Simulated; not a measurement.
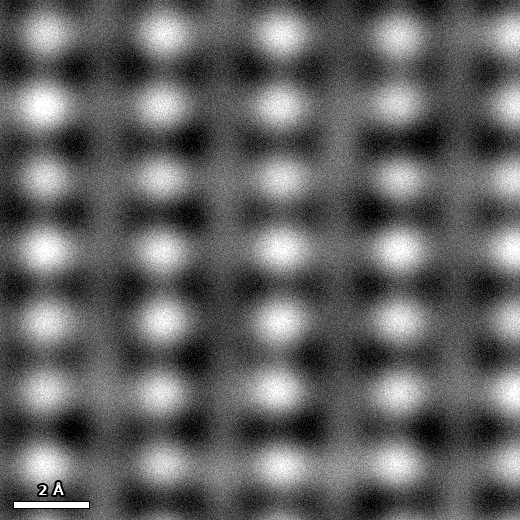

Phase-contrast TEM-like image of TmS (Fm-3m, No. 225) along [211]. Simulated in the weak-phase-object approximation with neutral-atom potentials: 80 kV, Cs = −40 µm, defocus +155 Å (negative is underfocus), defocus spread 15 Å, aperture 0.65 1/Å. Shot noise and the speckle of an amorphous layer were added. Structure used: a calculation's starting geometry; the starting structure was generated, so it need not be a known form of this composition.

> Do the atom columns appear dark or bright, and why?

Bright. With negative Cs and overfocus sin χ is positive over the pass band, so the strongest columns (Tm) come out brighter than the background.

> What point resolution do these settings give, and which lattice spacings pass?

About 1.5 Å (0.66 |Cs|^(1/4) λ^(3/4) with λ = 0.0418 Å). The spacings that carry visible contrast are {111} at 3.15 Å, {220} at 1.93 Å, {311} at 1.65 Å, {222} at 1.58 Å.

Run time: the run behind this (2 atoms in its input, 2 SCF iterations) took 4 s of wall time on 4 threads (processor not recorded). The program was a development build.
